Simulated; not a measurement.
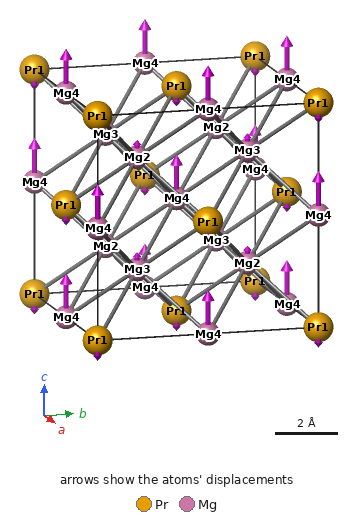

Phonons of crystalline PrMg₃ (a generated structure), space group Fm-3m (No. 225), at the zone centre. The optical levels lie at 160 (×3), 188 (×3), 227 (×3) cm⁻¹. One mode is drawn. The purple arrows give the relative displacements of the atoms. A ball-and-stick model of the conventional cell (4 times the calculation's cell), seen slightly off an axis. Lengths and directions refer to the drawn axes.

The calculation used DFT PBE, scalar-relativistic, plane waves, PAW; 4f electrons in the core of a trivalent norm-conserving potential. (plane-wave cutoff 660 eV; k-point mesh 12 × 12 × 12; occupations fermi dirac; smearing width 0.15 eV; no spin polarisation)

The frequencies depend somewhat on the k-mesh and the smearing.

### To which level does it belong?

The level at 160 cm⁻¹. This is the T₁u mode (triply degenerate; one member of the set is drawn), the lowest optical level, infrared-active by symmetry. The Mg (4b) and Mg (8c) sublattices move against the Pr sublattice, along c; the kinetic energy is shared as Mg 75 %, Pr 25 %. In this calculation the crystal has no gap, so free carriers would screen its infrared response.

Time and hardware: the PBE phonon run behind this took 17 min of wall time on one thread of Intel Xeon at 2.5 GHz (Skylake/Cascade Lake), with a peak memory of 2 GiB. The command was `dft run input.yaml --threads 1 --pin off --max-ram 2560MiB --backend cpu --events-out ev --progress --plain --runs-dir out`. The host was shared, so the time is rough. The program was a development build.
